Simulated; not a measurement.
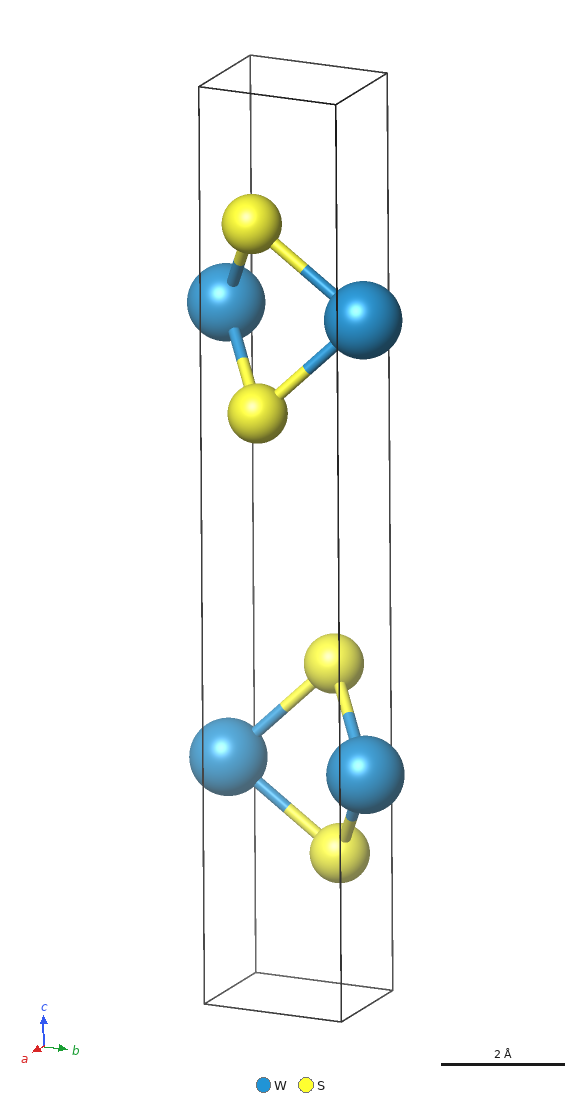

View slightly off an axis, drawn as a ball-and-stick model. Thin lines show the conventional unit cell, with boundary atoms drawn in all their periodic places. Cell: a = 3.19 Å, b = 3.19 Å, c = 15.29 Å, α = 87.79°, β = 88.71°, γ = 60.01°.

Origin of the cell: a structure type filled with these elements by a generator (whether the compound takes this form wasn't checked). Earlier steps of the study may have refined or changed the cell and positions. It went into a calculation with the program.

Q: Explain the picture.

A: Formula: WS2. The structure has P-1 (No. 2) symmetry and a primitive triclinic lattice. With Z = 2, the cell contains 2 W, 4 S. The neighbours of W are six S in a trigonal prismatic arrangement at about 2.4 Å. Each S has three W in a trigonal pyramidal arrangement at about 2.4 Å. Some metal-metal contacts may not be counted. The contacts within bonding distance build WS2 layers parallel to (001).

Method: DFT PBE, scalar-relativistic, plane waves, PAW; plane-wave cutoff 420 eV, k-points about 0.23 Å⁻¹ apart, Gaussian smearing of 0.02 eV, no spin polarisation.

Q: What is the band gap, if any?

A: A semiconductor at this level, with a gap of 1.84 eV, indirect.

Q: What net charge does each kind of atom have (Bader)?

A: W +1.38 e; S -0.69 e.

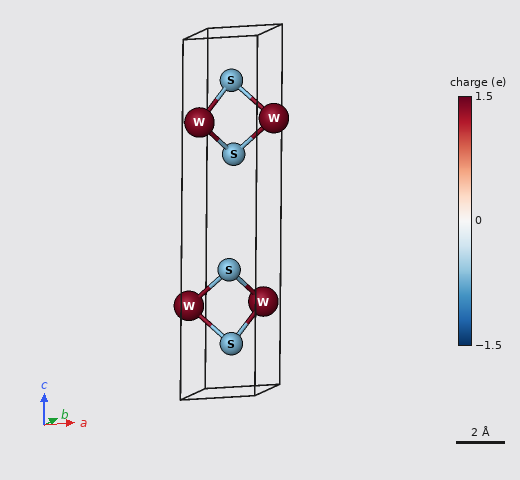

The atoms coloured by those charges. The run's cell of 6 atoms is drawn, so axes and origin can differ from the first picture.

Q: Is the structure relaxed at this level of theory?

A: Yes. All forces vanish to within 0.01 eV/Å. The pressure is 0.0 GPa, close to zero.

Time and hardware: the PBE single point behind this (6 atoms in its input) took 3 min on one thread of Arm Neoverse V1, with a peak memory of 1.1 GiB. Launch command: `dft run input.yaml --threads 1 --pin off --max-ram 2048MiB --backend cpu --events-out ev --progress --plain --runs-dir out`. The host was shared, and the program was a development build.
